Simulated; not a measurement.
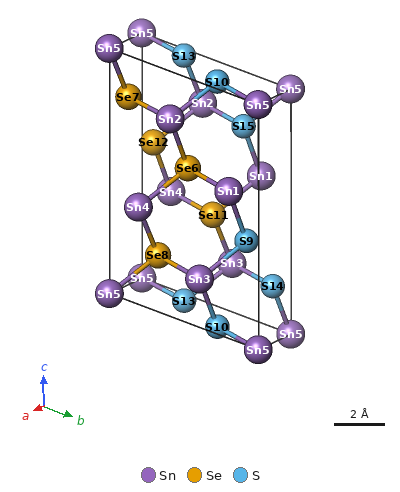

**Figure 1.** The structure as given in the input (ball-and-stick view of the cell of the calculation, seen slightly off an axis; atoms are numbered from 1 in the order of the input). Near neighbours in the crystal (not all of them lie inside the picture): Sn has 2 S at 2.58 to 2.64 Å and 4 Se at 2.69 to 2.74 Å; Sn has 3 S at 2.59 Å and 3 Se at 2.72 to 2.74 Å; Sn has 4 S at 2.57 to 2.62 Å and 2 Se at 2.71 to 2.72 Å; Se has 3 Sn at 2.69 to 2.74 Å; S has 3 Sn at 2.57 to 2.64 Å.

## What a change does: single-point calculation on SnSeS

System: SnSeS (P1, 15 atoms in the cell).
Method of run 1: DFT PBE+D3(BJ), scalar-relativistic, plane waves, PAW, no spin polarisation.

The structure was built on a prototype by a generator; it need not be a known phase. Text and figures count atoms from 1; the logs count them from 0 in places.

### Input file, run 1
```yaml
crystal:
  lattice:
    - [-0.0086299059, 0.0036771347, -5.9317780021]
    - [-7.10715e-05, -6.5003038998, 0.0039700073]
    - [-9.3862375338, 3.250050417, -0.015391094]
  atoms:
    - { symbol: Sn, position: [0.0008787254, 0.7995494815, 0.5998337825] }
    - { symbol: Sn, position: [0.0012165519, 0.4066084068, 0.805858774] }
    - { symbol: Sn, position: [-0.0001809893, 0.6028540381, 0.197393543] }
    - { symbol: Sn, position: [0.0024154685, 0.1930107855, 0.3971074522] }
    - { symbol: Sn, position: [0.0038151225, -0.0020822445, -0.0002341458] }
    - { symbol: Se, position: [0.7313871275, 0.4663982904, 0.6014302781] }
    - { symbol: Se, position: [0.7295476334, 0.0667044488, 0.8008871454] }
    - { symbol: Se, position: [0.7297437817, 0.2650491295, 0.1994202492] }
    - { symbol: S, position: [0.7566513923, 0.8656081261, 0.3978581416] }
    - { symbol: S, position: [0.7535489534, 0.6689476762, 0.00260613] }
    - { symbol: Se, position: [0.2729771781, 0.5327684961, 0.3972853095] }
    - { symbol: Se, position: [0.2730924654, 0.1342140633, 0.6013955576] }
    - { symbol: S, position: [0.2475581317, 0.3345725548, 1.0001085074] }
    - { symbol: S, position: [0.2494589241, 0.9307763357, 0.1958561469] }
    - { symbol: S, position: [0.2478895333, 0.7350204119, 0.8031931283] }
basis:
  ecutwfc: 420
kpoints:
  mp_grid: { grid: [6, 6, 4] }
  band_path:
    path: [[0.0, 0.0, 0.0], [0.0, 0.0, 0.5], [0.333333, -0.114583, -0.442708]]
    npoints: 1
hamiltonian:
  xc: pbe
  dispersion: d3bj
scf:
  occupations: { method: gaussian, width: 0.02 }
  n_extra_bands: 10
output:
  forces: true
  stress: true
  eigenvalues: true
  write_density: true
  write_potential: true
  elf: true
  volumetric_format: npy
```

Command:
```bash
dft run input.yaml --threads 4 --pin off --max-ram 10240MiB --backend cpu --events-out ev --progress --plain --runs-dir out
```

Hardware: 4 threads of Intel Xeon @ 2.50GHz (Skylake/Cascade Lake), 12 GiB of memory available, shared host.

### Output, shortened to warnings, some set-up lines, iterations and results (run 1)
```
Basis set: ecut = 420 eV, 7071 PW (Γ), exchange–correlation on 80×90×144 points (8 copies of the dense FFT grid, shifted against one another)
Symmetry: 1 space group operations
k-points: 76 of 144 (time reversal used)
Initial density: superposition of atomic densities (neutral atoms: chi_scale 0, normalization atom), corrected by the library's trained network
[...]
SCF iter   1: F=—  HF=-61986.991881 eV  |F-HF|=—  |Δ(HF+E_count)|=         —  Δρ=1.37e-3  dr2=5.49e-3  ethr=1.77e-3  ⟨swp⟩=6.5  Hψ=30021  notcnv=0  defer=1
SCF iter   2: F=—  HF=-61986.987564 eV  |F-HF|=—  |Δ(HF+E_count)|=   4.32e-3  Δρ=7.07e-4  dr2=1.36e-3  ethr=3.05e-6  ⟨swp⟩=2.1  Hψ=16285  notcnv=0  defer=340
SCF iter   3: F=—  HF=-61986.988266 eV  |F-HF|=—  |Δ(HF+E_count)|=   7.02e-4  Δρ=2.89e-4  dr2=2.52e-4  ethr=7.57e-7  ⟨swp⟩=2.0  Hψ=14064  notcnv=0  defer=340
SCF iter   4: F=—  HF=-61986.988261 eV  |F-HF|=—  |Δ(HF+E_count)|=   5.24e-6  Δρ=1.11e-4  dr2=3.23e-5  ethr=1.40e-7  ⟨swp⟩=2.0  Hψ=14064  notcnv=0  defer=340
SCF iter   5: F=—  HF=-61986.988470 eV  |F-HF|=—  |Δ(HF+E_count)|=   2.09e-4  Δρ=3.51e-5  dr2=9.07e-6  ethr=1.80e-8  ⟨swp⟩=2.0  Hψ=12164  notcnv=0  defer=340
SCF iter   6: F=—  HF=-61986.988471 eV  |F-HF|=—  |Δ(HF+E_count)|=   5.64e-7  Δρ=1.17e-5  dr2=7.10e-7  ethr=5.04e-9  ⟨swp⟩=2.6  Hψ=12289  notcnv=0  defer=340
SCF iter   7: F=—  HF=-61986.988471 eV  |F-HF|=—  |Δ(HF+E_count)|=   7.77e-7  Δρ=4.74e-6  dr2=2.01e-7  ethr=3.95e-10  ⟨swp⟩=2.0  Hψ=13152  notcnv=0  defer=340
SCF iter   8: F=-61986.988471 eV  HF=-61986.988471 eV  |F-HF|=7.71e-9  |Δ(HF+E_count)|=   4.15e-8  Δρ=1.91e-6  dr2=1.67e-8  ethr=5.56e-11  ⟨swp⟩=14.0  Hψ=66138  notcnv=0
SCF 1 converged in 8 iterations: F = -61986.988471 eV  dr2 = 1.67e-8
NSCF: frozen V_eff on 3 k-points
SCF converged after 8 iterations
Free energy (F): -61986.988471 eV
Harris-Foulkes:  -61986.988471 eV  (|F-HF|=7.71e-9)
Internal energy: -61986.988471 eV  (E = F + TS)
E sigma→0 (E₀):  -61986.988471 eV
Fermi energy:    8.020639 eV
--- Per-component energies (eV) ---
  E_band       = -2453.194147
  E_kinetic    = 2062.339817
  E_local      = -20054.539140  (includes V_loc(G=0)·N_el)
  E_nonlocal   = -2988.592170
  E_hartree    = 10337.973453
  E_xc         = -2911.317338
  E_vxc        = -1400.099651  (∫ρ·V_xc dr)
  E_paw        = -33266.532324  (= ΣΔE_a)
  E_vpaw       = -748.247955  (= ΣTr[D̂ρ^β])
  E_aug_tail   = -0.003024  (compensation charges beyond the density's cutoff)
  E_ewald      = -15161.138437
  E_disp       = -5.179309  (pairwise vdW)
  E_smearing   = -0.000000  (= −TS)
  E_closure    = -0.000000  (closes the sum)
  Σ components = -61986.988471   (vs F -61986.988471, Δ=0.00e0)
--- Forces (eV/Å), atoms counted from 1 ---
  atom   1  Sn    -0.00037504     0.00119525    -0.00094907
  atom   2  Sn     0.00096986    -0.00069083    -0.00040907
  atom   3  Sn    -0.00022484    -0.00078990    -0.00103111
  atom   4  Sn    -0.00071486    -0.00116122    -0.00200654
  atom   5  Sn    -0.00054078    -0.00096110     0.00156343
  atom   6  Se    -0.00072929     0.00007176     0.00039859
  atom   7  Se    -0.00033045     0.00033867     0.00018694
  atom   8  Se    -0.00030453     0.00034259    -0.00014751
  atom   9  S      0.00040312     0.00112922     0.00074705
  atom  10  S     -0.00038463     0.00060706     0.00019094
  atom  11  Se     0.00016471    -0.00033982     0.00005273
  atom  12  Se     0.00077619    -0.00004847    -0.00005789
  atom  13  S      0.00020080     0.00007631     0.00023463
  atom  14  S      0.00044080    -0.00003856     0.00076568
  atom  15  S      0.00064533     0.00026706     0.00046128
  max |Σ_I F_I| component: 3.58e-6 eV/Å
--- Stress (GPa, compression-positive) ---
       -0.004811       0.000914       0.000681
        0.000914      -0.004261      -0.003298
        0.000681      -0.003298       0.015502
  P = ⅓ Tr σ = 0.0021 GPa (0.021 kbar)
```

For run 2 the input was changed thus:
```diff
-  mp_grid: { grid: [6, 6, 4] }
+  mp_grid: { grid: [2, 2, 2] }
-  write_density: true
-  write_potential: true
-  elf: true
-  volumetric_format: npy
```

What does this change do to the results?

The free energy of run 2 is 0.6 meV per atom higher, which measures how much it depends on this numerical setting. The gap on the mesh goes from 0.74 to 0.85 eV. The number of SCF iterations is the same. The irreducible k-points go from 76 to 8. On the same kind of shared host run 2 took about 0.079 times as long.

### Output, shortened to warnings, some set-up lines, iterations and results (run 2)
```
Basis set: ecut = 420 eV, 7071 PW (Γ), exchange–correlation on 80×90×144 points (8 copies of the dense FFT grid, shifted against one another)
Symmetry: 1 space group operations
k-points: 8
Initial density: superposition of atomic densities (neutral atoms: chi_scale 0, normalization atom), corrected by the library's trained network
[...]
SCF iter   1: F=—  HF=-61986.983350 eV  |F-HF|=—  |Δ(HF+E_count)|=         —  Δρ=1.30e-3  dr2=4.97e-3  ethr=1.77e-3  ⟨swp⟩=6.4  Hψ=3138  notcnv=0
SCF iter   2: F=—  HF=-61986.979045 eV  |F-HF|=—  |Δ(HF+E_count)|=   4.30e-3  Δρ=6.63e-4  dr2=1.20e-3  ethr=2.76e-6  ⟨swp⟩=2.1  Hψ=1717  notcnv=0  defer=28
SCF iter   3: F=—  HF=-61986.979760 eV  |F-HF|=—  |Δ(HF+E_count)|=   7.15e-4  Δρ=2.77e-4  dr2=2.33e-4  ethr=6.64e-7  ⟨swp⟩=2.0  Hψ=1482  notcnv=0  defer=28
SCF iter   4: F=—  HF=-61986.979768 eV  |F-HF|=—  |Δ(HF+E_count)|=   7.75e-6  Δρ=1.08e-4  dr2=3.23e-5  ethr=1.29e-7  ⟨swp⟩=2.0  Hψ=1482  notcnv=0  defer=28
SCF iter   5: F=—  HF=-61986.979984 eV  |F-HF|=—  |Δ(HF+E_count)|=   2.16e-4  Δρ=3.46e-5  dr2=9.38e-6  ethr=1.79e-8  ⟨swp⟩=2.0  Hψ=1282  notcnv=0  defer=28
SCF iter   6: F=—  HF=-61986.979985 eV  |F-HF|=—  |Δ(HF+E_count)|=   1.12e-6  Δρ=1.26e-5  dr2=8.49e-7  ethr=5.21e-9  ⟨swp⟩=2.0  Hψ=983  notcnv=0  defer=28
SCF iter   7: F=—  HF=-61986.979986 eV  |F-HF|=—  |Δ(HF+E_count)|=   1.25e-6  Δρ=5.12e-6  dr2=2.42e-7  ethr=4.72e-10  ⟨swp⟩=2.0  Hψ=1386  notcnv=0  defer=28
SCF iter   8: F=-61986.979986 eV  HF=-61986.979986 eV  |F-HF|=1.71e-8  |Δ(HF+E_count)|=   8.57e-8  Δρ=1.99e-6  dr2=2.05e-8  ethr=5.56e-11  ⟨swp⟩=9.1  Hψ=3803  notcnv=0
SCF 1 converged in 8 iterations: F = -61986.979986 eV  dr2 = 2.05e-8
NSCF: frozen V_eff on 3 k-points
SCF converged after 8 iterations
Free energy (F): -61986.979986 eV
Harris-Foulkes:  -61986.979986 eV  (|F-HF|=1.71e-8)
Internal energy: -61986.979986 eV  (E = F + TS)
E sigma→0 (E₀):  -61986.979986 eV
Fermi energy:    8.075427 eV
--- Per-component energies (eV) ---
  E_band       = -2453.304262
  E_kinetic    = 2062.397107
  E_local      = -20054.436982  (includes V_loc(G=0)·N_el)
  E_nonlocal   = -2988.650339
  E_hartree    = 10337.860771
  E_xc         = -2911.314656
  E_vxc        = -1400.098813  (∫ρ·V_xc dr)
  E_paw        = -33266.515119  (= ΣΔE_a)
  E_vpaw       = -748.234388  (= ΣTr[D̂ρ^β])
  E_aug_tail   = -0.003024  (compensation charges beyond the density's cutoff)
  E_ewald      = -15161.138437
  E_disp       = -5.179309  (pairwise vdW)
  E_smearing   = -0.000000  (= −TS)
  E_closure    = -0.000000  (closes the sum)
  Σ components = -61986.979986   (vs F -61986.979986, Δ=0.00e0)
--- Forces (eV/Å), atoms counted from 1 ---
  atom   1  Sn    -0.00077118    -0.00116770    -0.00197333
  atom   2  Sn    -0.00377106    -0.00316286     0.00275528
  atom   3  Sn     0.00135366    -0.01039019    -0.00006613
  atom   4  Sn     0.00112294     0.00298684    -0.00559654
  atom   5  Sn     0.00104598     0.01020814     0.00479823
  atom   6  Se    -0.00285972    -0.00235031     0.01816205
  atom   7  Se     0.00096147    -0.00900081     0.00808007
  atom   8  Se     0.00034696    -0.00743361     0.00992775
  atom   9  S      0.01130122     0.00043476     0.00353817
  atom  10  S     -0.00382540     0.00144276    -0.00949084
  atom  11  Se     0.00316026     0.01074807    -0.01135761
  atom  12  Se    -0.00098225     0.00140275    -0.01470296
  atom  13  S      0.00076573     0.00462791    -0.00419286
  atom  14  S      0.00480020    -0.00134221     0.00395852
  atom  15  S     -0.01265298     0.00299381    -0.00383698
  max |Σ_I F_I| component: 4.16e-6 eV/Å
--- Stress (GPa, compression-positive) ---
        0.052651      -0.006011       0.001649
       -0.006011       0.030714      -0.015693
        0.001649      -0.015693      -0.235697
  P = ⅓ Tr σ = -0.0508 GPa (-0.508 kbar)
```

### The two runs side by side

| quantity | run 1 | run 2 |
| --- | --- | --- |
| outcome | converged | converged |
| free energy per atom (eV) | −4132.4659 | −4132.4653 |
| gap on the mesh (eV) | 0.74 | 0.85 |
| pressure (GPa) | 0.00 | −0.05 |
| largest force (eV/Å) | 0.002 | 0.019 |
| SCF iterations | 8 | 8 |
| irreducible k-points | 76 | 8 |
| plane waves at Γ | 7071 | 7071 |
| wall time (shared host) | 1.8 min | 8.5 s |
